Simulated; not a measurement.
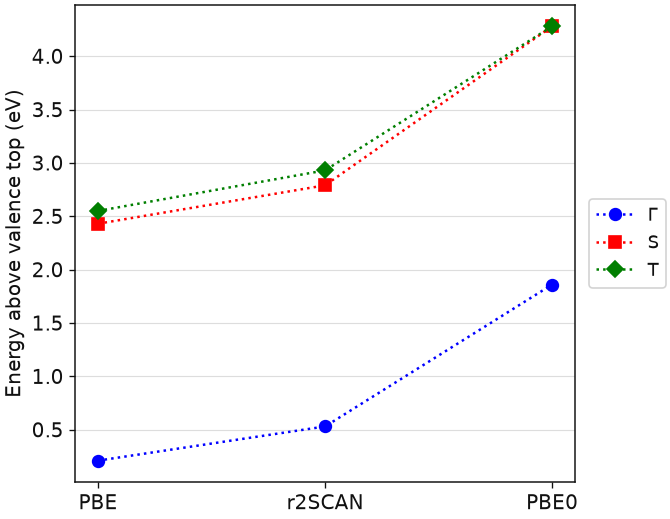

Lowest conduction level at each named k point, counted from the valence-band top at Γ, by several methods on one cell of AlIn3N4 (ordered alloy on zincblende lattice), space group Amm2, 8 atoms in the primitive cell, relaxed with r2SCAN; a = 3.41 Å, b = 5.94 Å, c = 5.94 Å, α = 70.49°, β = 90.00°, γ = 90.00°. All runs are without spin-orbit coupling and carry no moments. In reduced coordinates of the cell that was run, S is (0, 0, −0.5) and T is (−0.5, −0.5, −0.5). The cell is at 4 GPa in PBE.

```
method  program  Γ (eV)  S (eV)  T (eV)
   PBE  unnamed    0.21    2.43    2.55
r2SCAN  unnamed    0.53    2.79    2.93
  PBE0  unnamed    1.86    4.28    4.28
```

**Estimate the HSE06 values. It was run as: HSE06, built-in PAW set, 4×4×4 k mesh, 420 eV cutoff, fixed occupations.**

HSE06 screens off the long-range part of PBE0's exact exchange, so it lies between PBE and PBE0, here 0.65 eV under PBE0 at Γ. HSE06 gives 1.21 eV at Γ, 3.55 eV at S and 3.57 eV at T, which is +1.00 eV from PBE at Γ.

**Does HSE06 shift these levels rigidly from PBE?**

The shifts are +1.00 eV at Γ, +1.12 eV at S and +1.02 eV at T, and at points that aren't plotted +1.12 eV (Y), +1.25 eV (Z), +1.15 eV (R), +1.15 eV (X) and +1.04 eV (A): over the named points that both runs hold, a spread of 0.25 eV on a mean of 1.11 eV, so one shift describes them only roughly.

**How do the methods rank at Γ?**

From low to high: PBE 0.21, r2SCAN 0.53, HSE06 1.21, PBE0 1.86 eV.

Settings. PBE: built-in PAW set, 8×6×6 k mesh, 420 eV cutoff, Fermi-Dirac smearing of 0.02 eV. r2SCAN: built-in PAW set, 8×6×6 k mesh, 500 eV cutoff, fixed occupations. PBE0: built-in PAW set, 4×4×4 k mesh, 420 eV cutoff, fixed occupations.

The cell was built by a generator and needn't be a form met in nature. r2SCAN, HSE06 and PBE0: the PAW data sets were made with another functional. LDA, GGA and most meta-GGA functionals understate gaps. HSE06 and PBE0: the k mesh is coarse, so the values aren't converged, least of all with exact exchange. In reduced coordinates of the cell that was run, Y is (0, −0.5, −0.5), Z is (−0.5, 0, 0), R is (−0.5, 0, −0.5), X is (0, 0.375, −0.375) and A is (−0.5, 0.375, −0.375).

Wall time of the runs with 8 atoms in the input: PBE band structure, 15 s; r2SCAN single point, 30 s; PBE0 single point, 2 min; HSE06 single point, 2.1 min. They ran on 4 threads of Arm Neoverse V1. Launch command: `dft run input.yaml --threads 4 --pin off --max-ram 6451MiB --backend cpu --events-out ev --progress --plain --runs-dir out`. This isn't a like-for-like benchmark. The hosts were shared with other jobs. The program was a development build.
